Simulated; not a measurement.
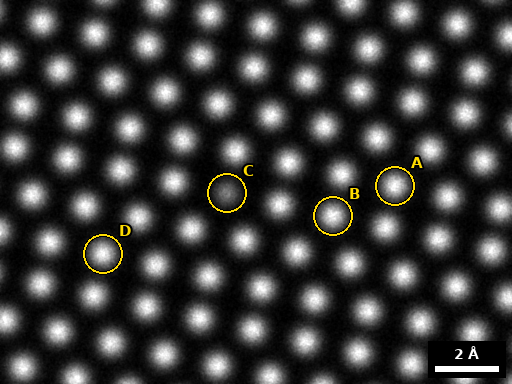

Dark-field STEM-like image of P (P6/mmm, No. 191) along [102]. Simulation: incoherent imaging, intensity Z^1.6 per atom, probe width 0.67 Å, thin sample. The probe carries 15 % of its weight in a tail 2.5 times as wide. Shot noise was added.

The sample is 2 repeats (13.9 Å) thick. One point defect was put into the perfect crystal, without relaxing the atoms around it. Brightness is counted from the darkest point of the image. Host structure: the geometry given to an electronic-structure calculation, possibly off equilibrium; the starting structure was generated, so it need not be a known form of this composition.

**Which ringed column holds the defect, and does it scatter more or less than its equals?**

C; it scatters less. The column holds 2 atoms (P) through the sample, and one P atom is missing, so its peak drops to about 50 % of that of its equals.

The calculation behind this (3 atoms in its input) took 3.7 s on 2 threads (processor not recorded). The program was a development build.
